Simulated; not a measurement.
**Two runs on AlP**

System: AlP (I-4m2, 2 atoms in the cell).
Method of the first run: DFT, PBE, plane waves, PAW, no spin polarisation.

The structure was built on a prototype by a generator. The geometry comes from this level: r2SCAN (a point of a series of strains). Text and figures count atoms from 1; the logs count them from 0 in places.

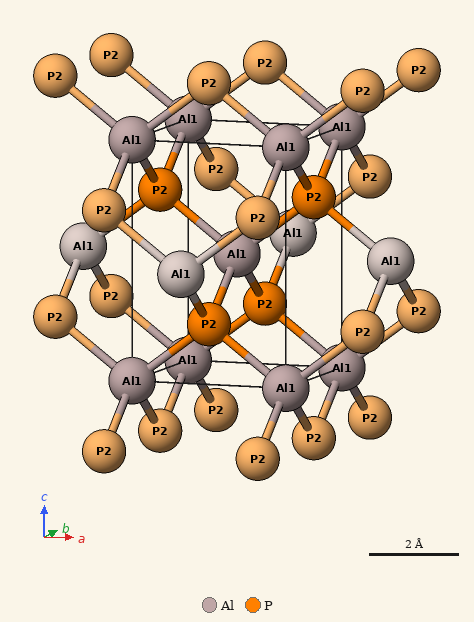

Figure 1. The structure (ball-and-stick view of the cell 2 times as large as that of the calculation, set on its symmetry axes, seen slightly off an axis; neighbours outside the cell are drawn fainter; atoms are numbered from 1 in the order of the input).

### Input file, the first run
```yaml
crystal:
  lattice:
    - [0.0, 2.6055814575, 2.7392572093]
    - [2.6055814575, 0.0, 2.7392572093]
    - [2.6055814575, 2.6055814575, 0.0]
  atoms:
    - { symbol: Al, position: [0.0, 0.0, 0.0] }
    - { symbol: P, position: [0.25, 0.25, 0.25] }
kpoints:
  mp_grid: { grid: [8, 8, 8] }
  band_path:
    path:
      - [0.0, 0.0, 0.0]
      - [-0.5, -0.5, 0.0]
      - [-0.375, -0.375, 0.25]
      - [-0.375, 0.0, 0.375]
      - [0.0, 0.0, 0.5]
      - [-0.5, -0.25, 0.25]
    npoints: 1
hamiltonian:
  xc: pbe
scf:
  occupations: { method: fermi_dirac, width: 0.02 }
  n_extra_bands: 4
output:
  forces: true
  stress: true
  eigenvalues: true
  write_density: true
  write_potential: true
  elf: true
  volumetric_format: npy
```

Launched with:
```bash
dft run input.yaml --threads 4 --pin off --max-ram 3686MiB --backend cpu --events-out ev --progress --plain --runs-dir out
```

Hardware: 4 threads of an Arm (aarch64) CPU, shared host.

### Output, shortened to warnings, some set-up lines, iterations and results (the first run)
```
Basis set: ecut = 420 eV, 741 PW (Γ), exchange–correlation on 54×54×50 points (8 copies of the dense FFT grid, shifted against one another)
Symmetry: 8 space group operations
k-points: 59 of 512 (time reversal used)
Initial density: superposition of atomic densities (neutral atoms: chi_scale 0, normalization atom), corrected by the library's trained network
[...]
SCF iter   1: F=—  HF=-1294.273609 eV  |F-HF|=—  |Δ(HF+E_count)|=         —  Δρ=9.30e-4  dr2=4.05e-4  ethr=1.77e-3  ⟨swp⟩=6.5  Hψ=4590  notcnv=0
SCF iter   2: F=—  HF=-1294.273592 eV  |F-HF|=—  |Δ(HF+E_count)|=   1.68e-5  Δρ=3.42e-4  dr2=2.50e-5  ethr=5.06e-6  ⟨swp⟩=2.3  Hψ=1329  notcnv=0
SCF iter   3: F=—  HF=-1294.273636 eV  |F-HF|=—  |Δ(HF+E_count)|=   4.45e-5  Δρ=1.13e-4  dr2=2.25e-6  ethr=3.12e-7  ⟨swp⟩=2.3  Hψ=686  notcnv=0
SCF iter   4: F=—  HF=-1294.273642 eV  |F-HF|=—  |Δ(HF+E_count)|=   5.48e-6  Δρ=2.39e-5  dr2=3.35e-7  ethr=2.81e-8  ⟨swp⟩=2.0  Hψ=699  notcnv=0
SCF iter   5: F=-1294.273642 eV  HF=-1294.273642 eV  |F-HF|=2.81e-9  |Δ(HF+E_count)|=   8.35e-8  Δρ=2.64e-6  dr2=1.34e-9  ethr=4.19e-9  ⟨swp⟩=2.4  Hψ=676  notcnv=0
SCF iter   6: F=-1294.273642 eV  HF=-1294.273642 eV  |F-HF|=2.11e-11  |Δ(HF+E_count)|=   3.43e-9  Δρ=4.42e-7  dr2=5.46e-11  ethr=1.67e-11  ⟨swp⟩=6.8  Hψ=3420  notcnv=0
SCF 1 converged in 6 iterations: F = -1294.273642 eV  dr2 = 5.46e-11
NSCF: frozen V_eff on 6 k-points
SCF converged after 6 iterations
Free energy (F): -1294.273642 eV
Harris-Foulkes:  -1294.273642 eV  (|F-HF|=2.11e-11)
Internal energy: -1294.273642 eV  (E = F + TS)
E sigma→0 (E₀):  -1294.273642 eV
Fermi energy:    6.648508 eV
--- Per-component energies (eV) ---
  E_band       = 10.320290
  E_kinetic    = 96.964972
  E_local      = -75.423669  (includes V_loc(G=0)·N_el)
  E_nonlocal   = 45.590854
  E_hartree    = 23.292515
  E_xc         = -102.828228
  E_vxc        = -91.723026  (∫ρ·V_xc dr)
  E_paw        = -1037.286760  (= ΣΔE_a)
  E_vpaw       = -11.673844  (= ΣTr[D̂ρ^β])
  E_aug_tail   = 0.000001  (compensation charges beyond the density's cutoff)
  E_ewald      = -244.583328
  E_smearing   = -0.000000  (= −TS)
  E_closure    = 0.000000  (closes the sum)
  Σ components = -1294.273642   (vs F -1294.273642, Δ=0.00e0)
--- Forces (eV/Å), atoms counted from 1 ---
  atom   1  Al     0.00000000    -0.00000000    -0.00000000
  atom   2  P     -0.00000000     0.00000000    -0.00000000
  max |Σ_I F_I| component: 4.16e-17 eV/Å
--- Stress (GPa, compression-positive) ---
       13.130095      -0.000000      -0.000000
        0.000000      13.130095       0.000000
       -0.000000       0.000000       9.894642
  P = ⅓ Tr σ = 12.0516 GPa (120.516 kbar)
```

The input of the second run differs as follows (lines with − go, lines with + come):
```diff
-  xc: pbe
+  xc: r2scan
-  occupations: { method: fermi_dirac, width: 0.02 }
+  occupations: { method: fixed }
```

What does this change do to the results?

The total energies belong to different methods, so their difference says nothing on which is more stable or more accurate. The gap on the mesh goes from 1.21 to 1.54 eV. The pressure goes from 12.05 to 10.96 GPa. The functional changes from PBE to r2SCAN. The number of SCF iterations is the same. The default cutoff goes from 420 to 500 eV with the change. The plane waves at Γ go from 741 to 933.

### Output, shortened to warnings, some set-up lines, iterations and results (the second run)
```
Basis set: ecut = 500 eV, 933 PW (Γ), exchange–correlation on 120×120×108 points (64 copies of the dense FFT grid, shifted against one another)
Symmetry: 8 space group operations
k-points: 59 of 512 (time reversal used)
Initial density: superposition of atomic densities (neutral atoms: chi_scale 0, normalization atom), corrected by the library's trained network
[...]
SCF iter   1: F=—  HF=-1300.889545 eV  |F-HF|=—  |Δ(HF+E_count)|=         —  Δρ=2.99e-3  dr2=2.51e-3  dr2_τ=1.84e-2  ethr=1.77e-3  ⟨swp⟩=5.1  Hψ=3495  notcnv=0  defer=111
SCF iter   2: F=—  HF=-1300.927890 eV  |F-HF|=—  |Δ(HF+E_count)|=   3.83e-2  Δρ=2.13e-3  dr2=1.29e-3  dr2_τ=2.05e-5  ethr=3.14e-5  ⟨swp⟩=3.5  Hψ=1516  notcnv=0  defer=118
SCF iter   3: F=—  HF=-1300.928023 eV  |F-HF|=—  |Δ(HF+E_count)|=   1.32e-4  Δρ=1.12e-3  dr2=7.03e-4  dr2_τ=7.89e-6  ethr=1.61e-5  ⟨swp⟩=2.5  Hψ=861  notcnv=0  defer=118
SCF iter   4: F=—  HF=-1300.927997 eV  |F-HF|=—  |Δ(HF+E_count)|=   2.52e-5  Δρ=3.15e-4  dr2=5.12e-5  dr2_τ=2.96e-7  ethr=8.78e-6  ⟨swp⟩=2.8  Hψ=814  notcnv=0  defer=117
SCF iter   5: F=—  HF=-1300.928003 eV  |F-HF|=—  |Δ(HF+E_count)|=   5.77e-6  Δρ=1.74e-5  dr2=6.74e-8  dr2_τ=4.96e-9  ethr=6.40e-7  ⟨swp⟩=2.2  Hψ=701  notcnv=0  defer=106
SCF iter   6: F=-1300.928003 eV  HF=-1300.928003 eV  |F-HF|=3.00e-9  |Δ(HF+E_count)|=   1.33e-7  Δρ=3.58e-6  dr2=2.40e-9  dr2_τ=8.94e-11  ethr=8.43e-10  ⟨swp⟩=11.3  Hψ=4835  …
SCF 1 converged in 6 iterations: F = -1300.928003 eV  dr2 = 2.40e-9
NSCF: frozen V_eff on 6 k-points
SCF converged after 6 iterations
Free energy (F): -1300.928003 eV
Harris-Foulkes:  -1300.928003 eV  (|F-HF|=3.00e-9)
Internal energy: -1300.928003 eV  (E = F + TS)
E sigma→0 (E₀):  -1300.928003 eV
Fermi energy:    5.892083 eV
--- Per-component energies (eV) ---
  E_band       = 7.735112
  E_kinetic    = 97.384249
  E_local      = -74.945533  (includes V_loc(G=0)·N_el)
  E_nonlocal   = 44.374655
  E_hartree    = 23.535116
  E_xc         = -97.065912
  E_vxc        = -98.559861  (∫ρ·V_xc dr)
  E_paw        = -1049.476300  (= ΣΔE_a)
  E_vpaw       = -11.706968  (= ΣTr[D̂ρ^β])
  E_aug_tail   = -0.000000  (compensation charges beyond the density's cutoff)
  E_vtau       = 4.118300  (kinetic-family band-sum trace: ∫τ·v_τ [+ j·A + Jᵃ·Aᵃ] dr)
  E_ewald      = -244.583328
  E_core_change = -0.150950  (= ΣΔE_core)
  E_smearing   = -0.000000  (= −TS)
  E_closure    = -0.000000  (closes the sum)
  Σ components = -1300.928003   (vs F -1300.928003, Δ=0.00e0)
--- Forces (eV/Å), atoms counted from 1 ---
  atom   1  Al     0.00000000     0.00000000     0.00000000
  atom   2  P     -0.00000000    -0.00000000    -0.00000000
  max |Σ_I F_I| component: 2.78e-17 eV/Å
--- Stress (GPa, compression-positive) ---
       12.171095      -0.000000      -0.000000
        0.000000      12.171095       0.000000
       -0.000000       0.000000       8.539486
  P = ⅓ Tr σ = 10.9606 GPa (109.606 kbar)
```

### The two runs side by side

| quantity | the first run | the second run |
| --- | --- | --- |
| outcome | converged | converged |
| free energy per atom (eV) | −647.1368 | −650.4640 |
| gap on the mesh (eV) | 1.21 | 1.54 |
| pressure (GPa) | 12.05 | 10.96 |
| largest force (eV/Å) | 0.000 | 0.000 |
| SCF iterations | 6 | 6 |
| irreducible k-points | 59 | 59 |
| plane waves at Γ | 741 | 933 |
| wall time (shared host) | 1.1 s | 2.9 s |

For the first run: The cell is under a pressure of 12.1 GPa at this level, so it is not at its volume of zero pressure. For the second run: The cell is under a pressure of 11.0 GPa at this level, so it is not at its volume of zero pressure.
